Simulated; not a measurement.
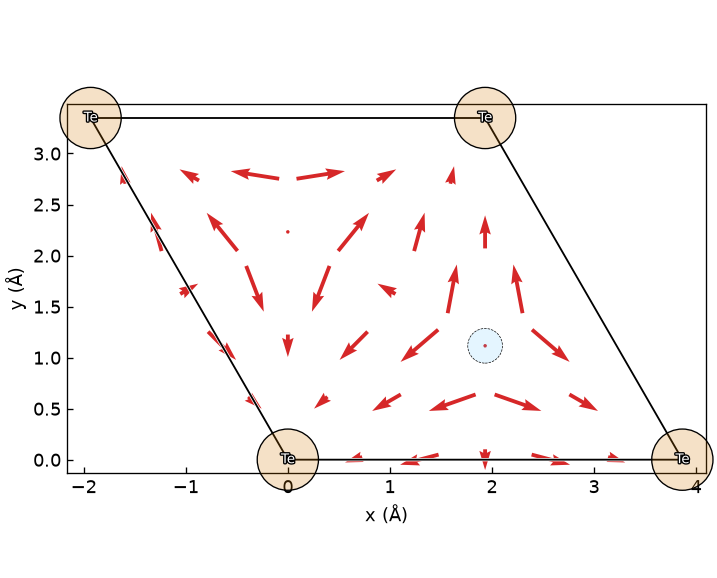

Cl on a two-dimensional sheet of HfTe₂ of the 1H type (3 atoms of substrate and one adsorbate in a 1 × 1 cell). 
- Cl is moved over the surface cell; relaxed at each place: the height of the adsorbate's atoms; substrate rigid; the origin of the map has the adsorbate above Te2.
- Places are given modulo a cell vector. The map is drawn in real space over the plane of the surface.
- Grid: 6 × 6 points; 10 points were computed and 26 follow by symmetry.
- With one adsorbate in each 1 × 1 cell, its nearest image is 3.9 Å away, so neighbouring adsorbates interact.
- These are results of DFT PBE+D3(BJ), scalar-relativistic, plane waves, PAW, not measurements. Settings: cutoff 420 eV, k-mesh 9×9×1, gaussian smearing 0.05 eV, spin-polarised.

Drawn: arrows along the force (downhill), their lengths compressed, labelled circles for the atoms of the top layer and small ones for the second layer, the outline of one cell of the plane.

> The arrows alone are given. Where is the energy lowest?

The arrows converge at the top site over a surface Te atom, (0/6, 0/6) of the cell vectors (read from the interpolated surface).

The energy map of the same scan:

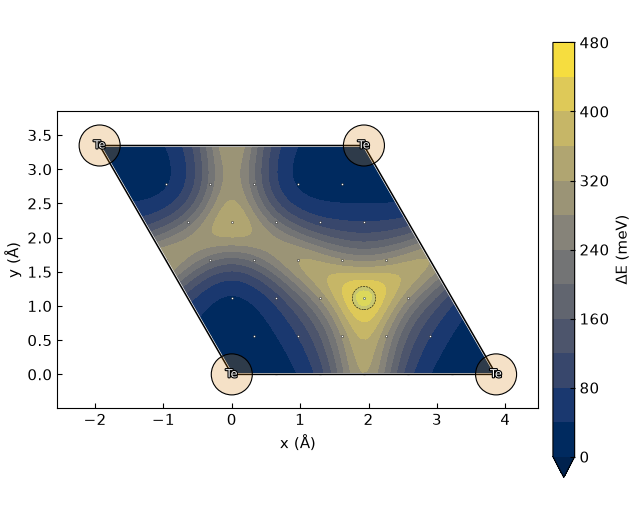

Energies are in meV, from the lowest grid point; between grid points the surface is interpolated.

PAW datasets: the set soft_1.

Timing: the run behind this (4 atoms in its input) took 24 min (wall time) on 2 threads of Arm Neoverse V2. Launch command: `dft run input.yaml --threads 2 --pin off --max-ram 6144MiB --backend cpu --events-out ev --progress --plain --runs-dir out`. The host was shared, so the time is rough. The program was a development build.
